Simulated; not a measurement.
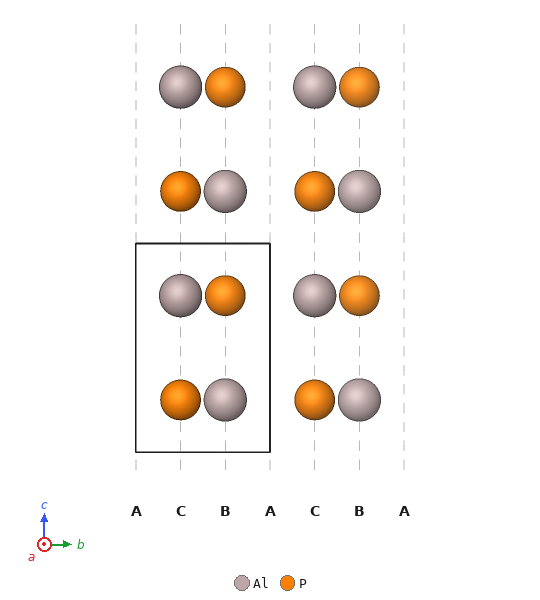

Projection along an edge of the hexagonal mesh, stacking direction c upwards. The dashed lines mark the three columns A (0, 0), B (1/3, 2/3) and C (2/3, 1/3). The sequence starts with the first layer at or above the cell's origin.

The compound is AlP, taken as the end point of a relaxation with DFT, PBE, plane waves, PAW; the starting structure was generated, so it need not be a known form of this composition.

> Give the sequence of layers in one repeat, with element and column.

Al(B)+P(C) – P(B)+Al(C) (two layers in 5.50 Å).

Heights of the layers:

```
layer  atoms (column)  height (Å)  to next (Å)
    1      Al(B)+P(C)        1.38         2.75
    2      P(B)+Al(C)        4.13         2.75
```

Run time: the PBE relaxation behind this (4 atoms in its input) took 83 s of wall time on 2 threads (processor not recorded). The program was a development build.
